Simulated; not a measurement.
# Calculations on In$_{64}$P$_{65}$

## 1. Relaxation

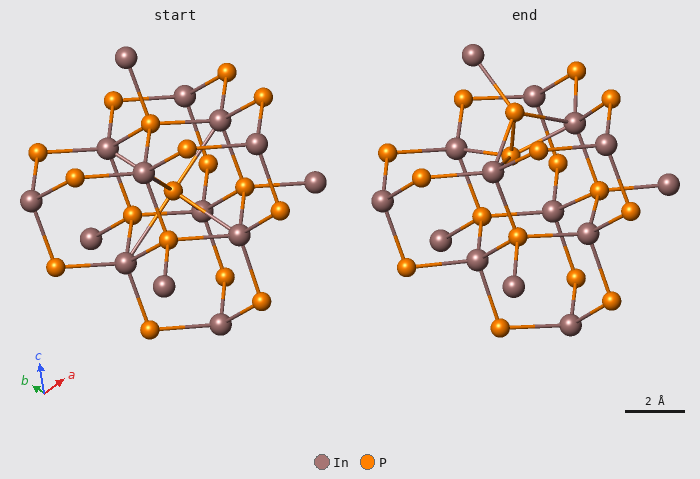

The structure of a defect cell of composition In64P65 (cell charge −1) before (left) and after (right) a relaxation, at one scale.

The picture is a ball-and-stick view of the atoms within 5.8 Å of the atom that moves most (axes of the cell of the calculation (origin shifted)), seen slightly off an axis.

All numbers below come from an electronic-structure code, DFT, PBEsol, PAW, plane waves. Settings: plane-wave cutoff 420 eV; k-point mesh 1 × 1 × 1; mesh shifted by (0.25, 0.25, 0.25); no spin polarisation; atoms relaxed in a fixed cell; force threshold 0.03 eV/Å; at most 80 steps.

Question: Summarise the run.

Answer: A P atom moves most: 1.28 Å roughly along [−1 0 3]. Largest moves by element: P 1.28 Å, In 0.34 Å. The cell stays as it was. Among the contacts that change: In–P 2.569 → 3.949 Å, In–P 2.974 → 3.903 Å, P–P 2.581 → 3.412 Å, In–P 2.979 → 3.761 Å. Near contacts open, among them: In–P (2.57 → 3.95 Å), In–P (2.97 → 3.90 Å). Bond angles that change, for instance: P–In–P 110.9° → 74.3°, In–P–In 90.7° → 121.4°, P–In–P 55.9° → 85.2°. After 15 geometry steps the energy has fallen by 2.604 eV per cell of the calculation. Largest force component: 0.62 eV/Å at the start, 0.022 eV/Å at the end. Cost: 35 s on 1 × NVIDIA GB200 with 8 threads of Arm Neoverse-V2, peak memory 2.7 GiB.

Limits of the set-up: the cell is charged, on a uniform background, and energies carry no finite-size correction.

## 2. Relaxation

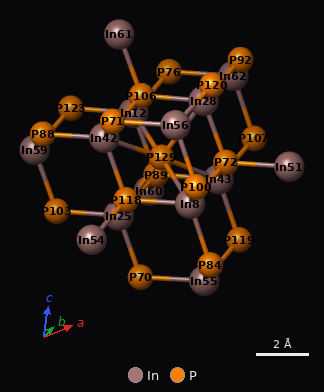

A defect cell of composition In$_{64}$P$_{65}$, before the relaxation. A ball-and-stick model of the atoms within 5.8 Å of the atom that moves most (axes of the cell of the calculation (origin shifted)), seen slightly off an axis.

These are results of DFT, PBEsol, PAW, plane waves, not measurements.

(plane-wave cutoff 420 eV; k-point mesh 1 × 1 × 1; mesh shifted by (0.25, 0.25, 0.25); collinear spin; atoms relaxed in a fixed cell; force threshold 0.03 eV/Å; at most 80 steps)

```
In P
1.0
     0.00000   11.75602   11.75602
    11.75602    0.00000   11.75602
    11.75602   11.75602    0.00000
In P
64 65
Cartesian
  0.0279 11.7582 11.7562
  11.7536 17.6499 5.9157
  5.8907 11.7484 17.6256
  5.8746 5.8762 0.0095
  5.8761 5.9207 5.9027
  5.8779 5.8560 11.7331
  5.8945 11.7500 5.8951
  5.8596 11.7512 11.7567
  11.7593 5.8639 5.9018
  11.7543 5.8203 11.7440
  11.7703 11.7338 5.8935
  11.7765 11.7401 11.7435
  11.7957 11.7735 17.6291
  11.7717 17.6077 11.7303
  17.6294 11.7676 11.7644
  17.6643 17.6425 17.6293
  14.6561 2.9211 11.7717
  2.9580 2.9474 5.8660
  14.6951 8.8414 17.5953
  2.9442 8.8267 11.7338
  8.8176 14.6585 17.6062
  8.8248 2.9611 11.7667
  8.8382 20.5361 11.7530
  8.8295 8.8114 5.8609
  8.8323 8.7919 11.7239
  20.5641 20.5643 17.6409
  8.8427 14.6773 5.9427
  8.8292 14.6761 11.7408
  14.6583 8.8175 5.9155
  14.6535 8.8273 11.7806
  14.6855 14.6976 11.7513
  14.6729 14.7394 17.6302
  2.9342 0.0199 2.9463
  14.7048 5.9057 14.6720
  14.6940 17.6312 8.8208
  14.6918 11.7685 20.5625
  8.8832 11.7813 20.5772
  8.8157 5.8767 2.9816
  8.8177 5.8974 8.8179
  20.5506 17.6246 14.6949
  8.8110 11.7567 2.9662
  8.8268 11.7266 8.7772
  8.8186 11.7286 14.7139
  8.8391 17.6444 8.8104
  14.6888 5.8879 8.8036
  14.7081 11.7587 8.8501
  14.6994 11.7836 14.6950
  14.6956 17.6220 14.6904
  11.7603 2.9588 14.6876
  0.0260 8.7856 8.8103
  5.8705 2.9466 2.9592
  17.6379 14.6534 8.8195
  17.6411 8.7995 14.6642
  5.8529 8.8547 8.8047
  5.8944 8.8303 14.6902
  5.8948 14.6969 8.8147
  11.7706 14.6921 20.5836
  11.7574 20.5579 14.6920
  11.7918 8.7860 8.8184
  11.7411 8.8317 14.7066
  11.7756 14.6996 8.7929
  11.7534 14.7052 14.7064
  17.6018 8.8387 8.8116
  17.6411 14.6977 14.6888
  1.4361 1.5112 1.4600
  1.4695 7.3760 7.3659
  7.3449 1.4319 7.3423
  7.3630 7.3860 1.4720
  7.3377 7.3345 7.3535
  7.3495 7.3343 13.2138
  7.3307 13.2339 7.3547
  7.3390 13.2328 13.2413
  13.2356 7.3549 7.3710
  13.2340 7.3437 13.2146
  13.2227 13.2053 7.3628
  13.2367 13.2199 13.2151
  13.2293 13.2264 19.1065
  13.2253 19.0701 13.2274
  19.0787 13.2060 13.2109
  19.1172 19.1277 19.1409
  4.3937 4.3920 1.4635
  4.3882 4.4158 7.3550
  4.4248 10.2959 7.3760
  4.4251 10.2663 13.2095
  10.2814 4.3937 7.3562
  10.2898 4.3909 13.2036
  10.2817 10.3060 1.4538
  10.2538 10.2841 7.3633
  10.2874 10.2957 13.2600
  10.3068 10.3002 19.0994
  10.3111 16.1721 7.3845
  10.2774 16.1857 13.2490
  16.1533 10.2700 7.3212
  16.1818 10.3092 13.2117
  16.1504 16.1702 13.2312
  16.1532 16.1937 19.0883
  4.4087 1.4467 4.4079
  4.3843 7.3606 4.4116
  4.4402 7.3548 10.2641
  4.4159 13.2221 10.2647
  10.2473 1.4846 10.3033
  10.3403 7.3125 4.3898
  10.3065 7.3479 10.2983
  10.2843 7.3445 16.1733
  10.2969 13.2281 4.3791
  10.3038 13.2633 10.2902
  10.2651 13.2043 16.1716
  10.2945 19.0745 10.2975
  16.1460 7.3549 10.2697
  16.1677 13.2361 10.2712
  16.1774 13.2277 16.1680
  16.1627 19.0865 16.1635
  1.4574 4.4038 4.4214
  1.4859 10.2979 10.3199
  7.3450 4.3873 4.4270
  7.3738 4.3945 10.2796
  7.3557 10.3028 4.3905
  7.3250 10.2652 10.2687
  7.3851 10.2731 16.1652
  7.3283 16.1639 10.3298
  13.2084 4.3914 10.2638
  13.2344 10.2992 4.3916
  13.2316 10.3037 10.2777
  13.2612 10.2912 16.1664
  13.2372 16.1633 10.2987
  13.2001 16.2006 16.1826
  19.0916 10.2877 10.2941
  19.1241 16.1675 16.1272
  8.8335 11.7709 11.7273
```

What does the optimiser find from here?

The largest move is that of P129, 0.24 Å along [−1 −1 −2]. Largest moves by element: P 0.24 Å, In 0.16 Å. The lattice vectors keep their values. Some distances before and after: P118–P129 2.583 → 2.236 Å, In28–P129 2.905 → 3.158 Å, In12–P129 2.943 → 3.157 Å, In54–P118 2.510 → 2.692 Å. Among the angles between lasting bonds that change: P72–In8–P118 109.9° → 101.1°, P89–In25–P118 109.4° → 101.1°, P72–In28–P106 111.4° → 104.7°. Over 8 geometry steps the energy falls by 0.802 eV per cell of the calculation. The largest force component goes from 0.83 to 0.012 eV/Å.

The end point in the same view:

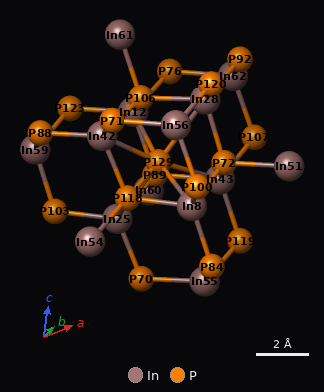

## 3. Defect

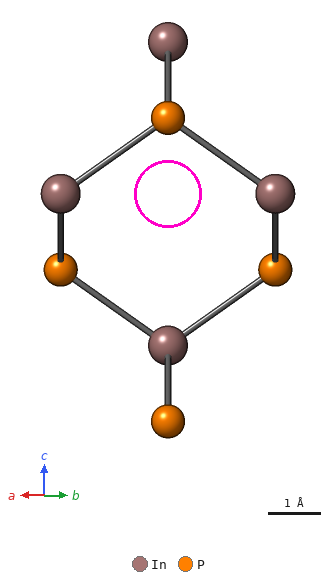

Perfect InP. A ball-and-stick model of the atoms within 4.6 Å of one point, in a slice 4.2 Å thick across the line of sight, seen along [110].

Computed with DFT, PBEsol, PAW, plane waves. (plane-wave cutoff 420 eV; k-point mesh 1 × 1 × 1; mesh shifted by (0.25, 0.25, 0.25); no spin polarisation) Fermi-Dirac smearing of 0.01 eV. A uniform background neutralises the charged cell. The axes drawn are those of the host's conventional cell.

An extra phosphorus atom is put between the host's atoms (an interstitial) at the ringed place, in charge state +1. The supercell has 128 sites, and the atoms are relaxed at the host's cell.

Question: Predict the relaxed surroundings of the defect.

Answer: The P atom starts with 4 P at 2.54 to 2.55 Å, 6 In at 2.94 Å around its place and ends with 3 P at 2.31 Å, 3 In at 2.76 Å. Of the host's atoms, an indium atom moves furthest from its site, by 0.31 Å. The P atom itself moves about 1.19 Å from where it was put, the exact value depending on how a shift of the host is counted.

The relaxed defect, seen from the same direction:

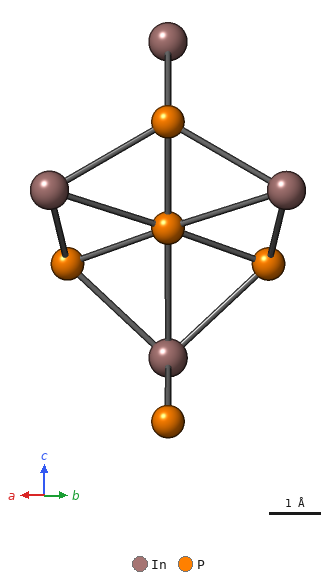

Limits of the set-up: the cell is charged, on a uniform background, and energies carry no finite-size correction.

## 4. Defect

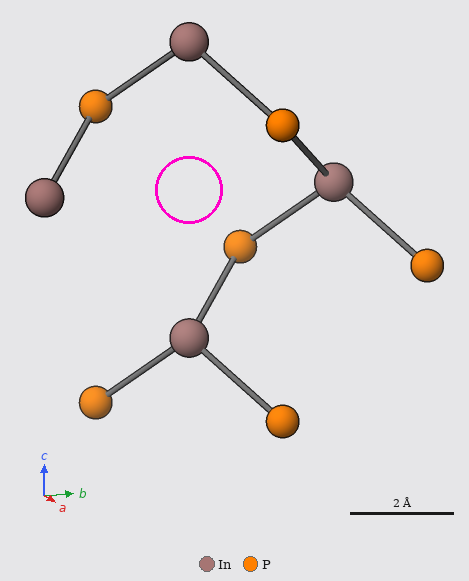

Perfect InP. A ball-and-stick model of the atoms within 4.6 Å of one point, in a slice 3.4 Å thick across the line of sight, seen slightly off an axis.

Theory: DFT, PBEsol, PAW, plane waves. (plane-wave cutoff 420 eV; k-point mesh 1 × 1 × 1; mesh shifted by (0.25, 0.25, 0.25); no spin polarisation) Fermi-Dirac smearing of 0.01 eV. A uniform background neutralises the charged cell. The axes drawn are those of the host's conventional cell.

An extra phosphorus atom is put between the host's atoms (an interstitial) at the ringed place, in charge state −1. The supercell has 128 sites, and the atoms are relaxed at the host's cell.

**How do the neighbours respond?**

The P atom starts with 4 P at 2.54 to 2.55 Å, 6 In at 2.94 Å around its place and ends with 1 P at 2.22 Å, 2 In at 2.44 to 2.50 Å. Of the host's atoms, a phosphorus atom moves furthest from its site, by 1.24 Å. The P atom itself moves about 1.29 Å from where it was put, the exact value depending on how a shift of the host is counted.

The relaxed defect, seen from the same direction:

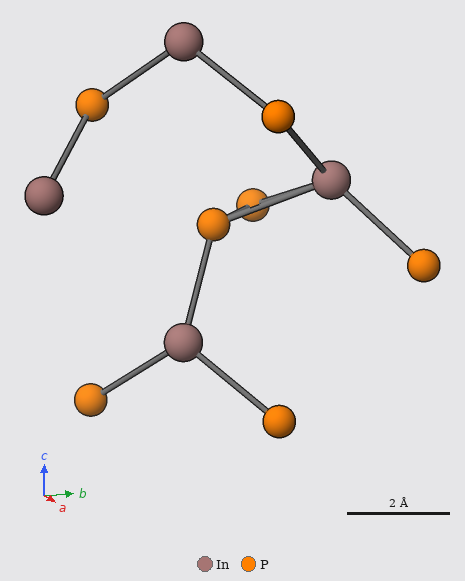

Limits of the set-up: the cell is charged, on a uniform background, and energies carry no finite-size correction.
